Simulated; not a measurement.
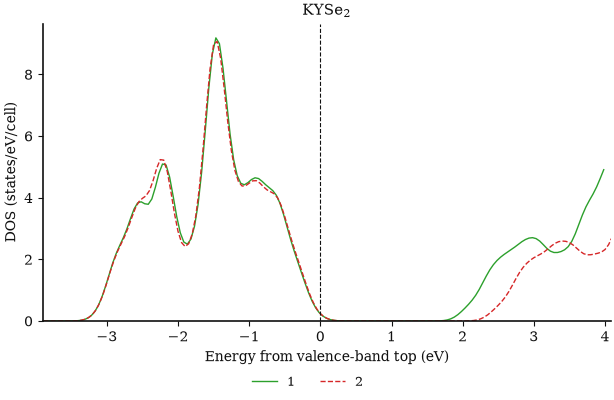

Total densities of states of KYSe2, space group C2/m (No. 12), 4 atoms in the cell, uniaxial (x) strain +3.0%, by two methods on the same cell. The curves are built from the levels of the k mesh with Gaussians 0.3 eV wide, which also blur the band edges. Each is counted from its own valence-band top.

### Which curve is which? The methods: r2SCAN, PBE.

1 is PBE; 2 is r2SCAN. PBE gives a gap of 1.97 eV and r2SCAN gives a gap of 2.39 eV.

Settings. PBE: DFT, PBE, plane waves, PAW, no spin polarisation, 8×8×8 k mesh, 420 eV cutoff, Fermi-Dirac smearing of 0.02 eV. r2SCAN: DFT, r2SCAN, plane waves, PAW, no spin polarisation, 8×8×8 k mesh, 500 eV cutoff.

Wall-clock times with 4 atoms in the input: PBE single point, 17 s; r2SCAN single point, 43 s. They ran on 4 threads of Arm Neoverse N1. This isn't a like-for-like benchmark. The hosts were shared, so the times are rough. The program was a development build.
